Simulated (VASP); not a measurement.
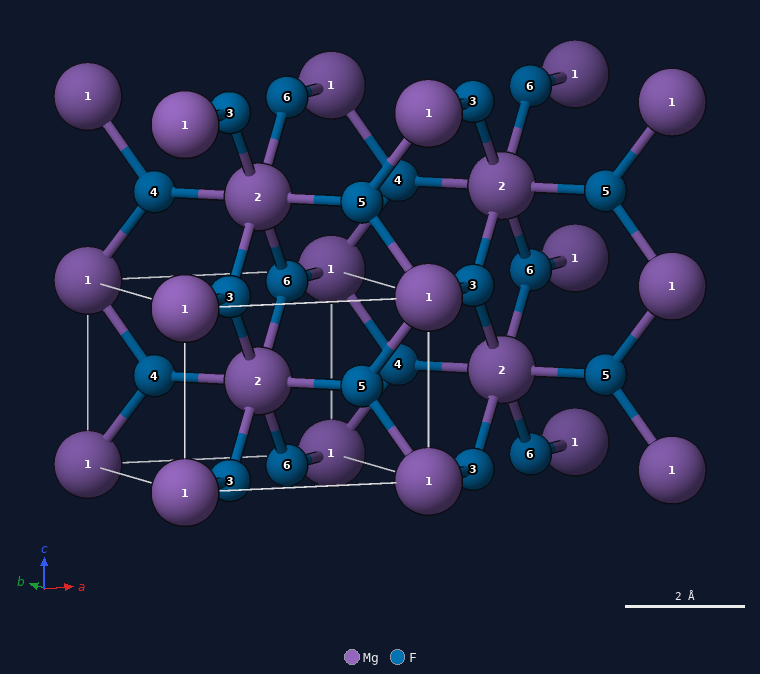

Figure 1. The structure as given in the input (ball-and-stick view of the cell of the calculation, repeated 2 × 1 × 2, seen slightly off an axis; atoms are numbered from 1 in the order of the input). An atom can appear more than once, as a periodic image. Near neighbours in the periodic cell (some may lie outside the picture): Mg has 6 F at 1.91 to 1.99 Å; F has 3 Mg at 1.91 to 1.99 Å.

MgF₂: single-point calculation

- system: MgF₂ (P4₂/mnm, 6 atoms in the cell)
- method: DFT, plane waves, PAW, settings varied from a PBE run (VASP 6.6.1)

The structure was built on a prototype by a generator. The geometry comes from this level: r2SCAN (a point of a series of strains).

INCAR
```
ENCUT = 520.000000
SIGMA = 0.020000
EDIFF = 1.00e-07
GGA = PE
PREC = Accurate
IBRION = -1
ISIF = 2
ISMEAR = -1
NSW = 0
LASPH = .TRUE.
LCHARG = .FALSE.
LWAVE = .FALSE.
LREAL = .FALSE.
NBANDS = 20
NELM = 86
```

KPOINTS
```
KPOINTS created by Atomic Simulation Environment
0
Gamma
6 6 8
0 0 0
```

POSCAR
```
Mg F
 1.0000000000000000
     4.4371353547999997    0.0000000000000000    0.0000000000000000
     0.0000000000000000    4.4371353547999997    0.0000000000000000
     0.0000000000000000    0.0000000000000000    3.1342963774000001
 Mg  F
   2   4
Cartesian
 -0.0000000000000000 -0.0000000000000000 -0.0000000000000000
  2.2185676773999998  2.2185676773999998  1.5671481887000005
  1.3507875462619385  1.3507875462619385 -0.0000000000000000
  0.8677801311380616  3.5693552236619386  1.5671481887000005
  3.5693552236619386  0.8677801311380616  1.5671481887000005
  3.0863478085380609  3.0863478085380609 -0.0000000000000000
```

Run on 1 CPU thread, shared host.

Launched with:
```bash
mpirun -np 1 vasp_std
```

OSZICAR
```
N       E                     dE             d eps       ncg     rms          rms(c)
DAV:   1     0.192269681949E+03    0.19227E+03   -0.18587E+04  2112   0.151E+03
DAV:   2    -0.252385647462E+02   -0.21751E+03   -0.20952E+03  2612   0.335E+02
DAV:   3    -0.338617321594E+02   -0.86232E+01   -0.86045E+01  2356   0.691E+01
DAV:   4    -0.339129444356E+02   -0.51212E-01   -0.51203E-01  2224   0.611E+00
DAV:   5    -0.339132396332E+02   -0.29520E-03   -0.29519E-03  2284   0.470E-01    0.102E+01
DAV:   6    -0.312276209250E+02    0.26856E+01   -0.10968E+01  2192   0.258E+01    0.296E+00
DAV:   7    -0.312467095942E+02   -0.19089E-01   -0.12421E-01  2116   0.257E+00    0.188E+00
DAV:   8    -0.312774207060E+02   -0.30711E-01   -0.49128E-02  2096   0.262E+00    0.171E-01
DAV:   9    -0.312782941074E+02   -0.87340E-03   -0.34239E-03  2328   0.446E-01    0.731E-02
DAV:  10    -0.312785019340E+02   -0.20783E-03   -0.25157E-04  2132   0.141E-01    0.139E-02
DAV:  11    -0.312785024506E+02   -0.51658E-06   -0.25595E-05  2300   0.422E-02    0.672E-03
DAV:  12    -0.312785025307E+02   -0.80038E-07   -0.64347E-06  2200   0.212E-02    0.231E-03
DAV:  13    -0.312785024706E+02    0.60043E-07   -0.51437E-07  2216   0.591E-03
   1 F= -.31278502E+02 E0= -.31278502E+02  d E =-.498320E-11
```

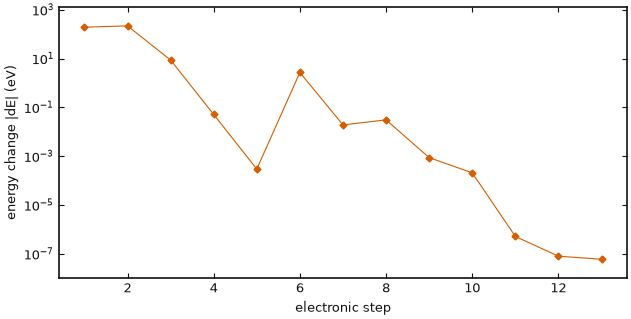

Figure 2. Convergence of the self-consistent field: energy change |dE| against the electronic step. It takes 13 electronic steps. The density is held fixed in the first few steps, and dE rises again when its update begins.

Parts of OUTCAR
```
k-points           NKPTS =     50   k-points in BZ     NKDIM =     50   number of bands    NBANDS=     20

   NELECT =      32.0000    total number of electrons

   dimension x,y,z NGX =    36 NGY =   36 NGZ =   24
   dimension x,y,z NGXF=    72 NGYF=   72 NGZF=   48

  energy-cutoff  :      520.00
  volume of cell :       61.71
      direct lattice vectors                 reciprocal lattice vectors
     4.437135355  0.000000000  0.000000000     0.225370632  0.000000000  0.000000000
     0.000000000  4.437135355  0.000000000     0.000000000  0.225370632  0.000000000
     0.000000000  0.000000000  3.134296377     0.000000000  0.000000000  0.319050874

 k-points in reciprocal lattice and weights: KPOINTS created by Atomic Simulation Env
   0.00000000  0.00000000  0.00000000       0.003
   0.16666667  0.00000000  0.00000000       0.014
   0.33333333  0.00000000  0.00000000       0.014
   0.50000000  0.00000000  0.00000000       0.007
   0.16666667  0.16666667  0.00000000       0.014
   0.33333333  0.16666667  0.00000000       0.028
   0.50000000  0.16666667  0.00000000       0.014
   0.33333333  0.33333333  0.00000000       0.014
   0.50000000  0.33333333  0.00000000       0.014
   0.50000000  0.50000000  0.00000000       0.003
   0.00000000  0.00000000  0.12500000       0.007
   0.16666667  0.00000000  0.12500000       0.028
   0.33333333  0.00000000  0.12500000       0.028
   0.50000000  0.00000000  0.12500000       0.014
   0.16666667  0.16666667  0.12500000       0.028
   0.33333333  0.16666667  0.12500000       0.056
   0.50000000  0.16666667  0.12500000       0.028
   0.33333333  0.33333333  0.12500000       0.028
   0.50000000  0.33333333  0.12500000       0.028
   0.50000000  0.50000000  0.12500000       0.007
   0.00000000  0.00000000  0.25000000       0.007
   0.16666667  0.00000000  0.25000000       0.028
   0.33333333  0.00000000  0.25000000       0.028
   0.50000000  0.00000000  0.25000000       0.014
   0.16666667  0.16666667  0.25000000       0.028
   0.33333333  0.16666667  0.25000000       0.056
   0.50000000  0.16666667  0.25000000       0.028
   0.33333333  0.33333333  0.25000000       0.028
   0.50000000  0.33333333  0.25000000       0.028
   0.50000000  0.50000000  0.25000000       0.007
   0.00000000  0.00000000  0.37500000       0.007
   0.16666667  0.00000000  0.37500000       0.028
   0.33333333  0.00000000  0.37500000       0.028
   0.50000000  0.00000000  0.37500000       0.014
   0.16666667  0.16666667  0.37500000       0.028
   0.33333333  0.16666667  0.37500000       0.056
   0.50000000  0.16666667  0.37500000       0.028
   0.33333333  0.33333333  0.37500000       0.028
   0.50000000  0.33333333  0.37500000       0.028
   0.50000000  0.50000000  0.37500000       0.007
   0.00000000  0.00000000  0.50000000       0.003
   0.16666667  0.00000000  0.50000000       0.014
   0.33333333  0.00000000  0.50000000       0.014
   0.50000000  0.00000000  0.50000000       0.007
   0.16666667  0.16666667  0.50000000       0.014
   0.33333333  0.16666667  0.50000000       0.028
   0.50000000  0.16666667  0.50000000       0.014
   0.33333333  0.33333333  0.50000000       0.014
   0.50000000  0.33333333  0.50000000       0.014
   0.50000000  0.50000000  0.50000000       0.003

 E-fermi :  -0.4315

 k-point     1 :       0.0000    0.0000    0.0000
  band No.  band energies     occupation
      1     -21.7635      2.00000
      2     -20.7771      2.00000
      3     -20.7771      2.00000
      4     -20.7327      2.00000
      5      -5.0061      2.00000
      6      -3.4933      2.00000
      7      -3.1115      2.00000
      8      -2.8440      2.00000
      9      -2.8440      2.00000
     10      -2.8231      2.00000
     11      -2.2012      2.00000
     12      -2.2012      2.00000
     13      -1.6165      2.00000
     14      -1.0759      2.00000
     15      -1.0759      2.00000
     16      -0.8392      2.00000
     17       6.5544      0.00000
     18      11.6321      0.00000
     19      11.6321      0.00000
     20      12.6388      0.00000

 k-point     2 :       0.1667    0.0000    0.0000
  band No.  band energies     occupation
      1     -21.7095      2.00000
      2     -20.8990      2.00000
      3     -20.7657      2.00000
      4     -20.6837      2.00000
      5      -4.8958      2.00000
      6      -3.4378      2.00000
      7      -3.3047      2.00000
      8      -3.0567      2.00000
      9      -2.7049      2.00000
     10      -2.4335      2.00000
     11      -2.2703      2.00000
     12      -2.1621      2.00000
     13      -1.6545      2.00000
     14      -1.3413      2.00000
     15      -1.1069      2.00000
     16      -0.9077      2.00000
     17       6.9265      0.00000
     18      11.2246      0.00000
     19      11.8115      0.00000
     20      12.7946      0.00000

 k-point     3 :       0.3333    0.0000    0.0000
  band No.  band energies     occupation
      1     -21.5587      2.00000
      2     -21.1052      2.00000
      3     -20.7358      2.00000
      4     -20.6748      2.00000
      5      -4.6097      2.00000
      6      -3.7857      2.00000
      7      -3.1845      2.00000
      8      -2.9033      2.00000
      9      -2.4513      2.00000
     10      -2.3987      2.00000
     11      -2.1691      2.00000
     12      -2.0546      2.00000
     13      -1.9694      2.00000
     14      -1.7602      2.00000
     15      -1.1793      2.00000
     16      -1.0787      2.00000
     17       7.8729      0.00000
     18      10.2766      0.00000
     19      12.2828      0.00000
     20      12.9799      0.00000

 k-point     4 :       0.5000    0.0000    0.0000
  band No.  band energies     occupation
      1     -21.3417      2.00000
      2     -21.3417      2.00000
      3     -20.6992      2.00000
      4     -20.6992      2.00000
      5      -4.2278      2.00000
      6      -4.2278      2.00000
      7      -2.6841      2.00000
      8      -2.6841      2.00000
      9      -2.6633      2.00000
     10      -2.6633      2.00000
     11      -2.1456      2.00000
     12      -2.1456      2.00000
     13      -1.9072      2.00000
     14      -1.9072      2.00000
     15      -1.2073      2.00000
     16      -1.2073      2.00000
     17       9.0803      0.00000
     18       9.0803      0.00000
     19      12.7984      0.00000
     20      12.7984      0.00000

 k-point     5 :       0.1667    0.1667    0.0000
  band No.  band energies     occupation
      1     -21.6586      2.00000
      2     -20.9381      2.00000
      3     -20.7966      2.00000
      4     -20.6720      2.00000
      5      -4.7949      2.00000
      6      -3.4586      2.00000
      7      -3.4055      2.00000
      8      -3.0027      2.00000
      9      -2.6286      2.00000
     10      -2.2685      2.00000
     11      -2.2380      2.00000
     12      -2.2210      2.00000
     13      -1.6952      2.00000
     14      -1.5659      2.00000
     15      -1.1455      2.00000
     16      -0.9709      2.00000
     17       7.2702      0.00000
     18      11.4017      0.00000
     19      11.4207      0.00000
     20      12.9277      0.00000

 [... the levels of 44 k-points are left out ...]

 k-point    50 :       0.5000    0.5000    0.5000
  band No.  band energies     occupation
      1     -21.0484      2.00000
      2     -21.0484      2.00000
      3     -20.7878      2.00000
      4     -20.7878      2.00000
      5      -4.8118      2.00000
      6      -4.8118      2.00000
      7      -4.0780      2.00000
      8      -4.0780      2.00000
      9      -2.2702      2.00000
     10      -2.2702      2.00000
     11      -2.0839      2.00000
     12      -2.0839      2.00000
     13      -1.4191      2.00000
     14      -1.4191      2.00000
     15      -1.2630      2.00000
     16      -1.2630      2.00000
     17      12.7024      0.00000
     18      12.7024      0.00000
     19      13.3060      0.00000
     20      13.3060      0.00000

  Total        5.0589294      5.0589294      1.8492697     -0.0000000      0.0000000      0.0000000
  in kB      131.3480966    131.3480966     48.0137261     -0.0000000      0.0000000      0.0000000
  external PRESSURE =     103.5699731 kB  Pullay stress =       0.0000000 kB

 POSITION                                       TOTAL-FORCE (eV/Angst)
 -----------------------------------------------------------------------------------
      0.00000      0.00000      0.00000        -0.000000     -0.000000      0.000000
      2.21857      2.21857      1.56715        -0.000000     -0.000000      0.000000
      1.35079      1.35079      0.00000        -0.003287     -0.003287     -0.000000
      0.86778      3.56936      1.56715         0.003287     -0.003287     -0.000000
      3.56936      0.86778      1.56715        -0.003287      0.003287      0.000000
      3.08635      3.08635      0.00000         0.003287      0.003287      0.000000
 -----------------------------------------------------------------------------------
    total drift:                                0.000000      0.000000     -0.000000

  FREE ENERGIE OF THE ION-ELECTRON SYSTEM (eV)
  ---------------------------------------------------
  free  energy   TOTEN  =       -31.2785024706 eV

  energy  without entropy=      -31.2785024706  energy(sigma->0) =      -31.27850247
```

Key numbers

```tsv
quantity	value
outcome	converged
space group (tolerance 0.01 Å)	P4₂/mnm (136)
electrons treated	32
free energy	−31.2785 eV
Fermi energy	−0.431 eV
band gap	7.39 eV
pressure	10.36 GPa
largest force (length of the vector)	0.005 eV/Å
wall time	32 s
peak memory	0.2 GiB
```

Notes

Settings chosen away from the usual ones: NBANDS changed; NELM = 86.

Hardware used: one MPI rank of Intel Xeon Platinum 8488C. The machine was shared with other jobs.
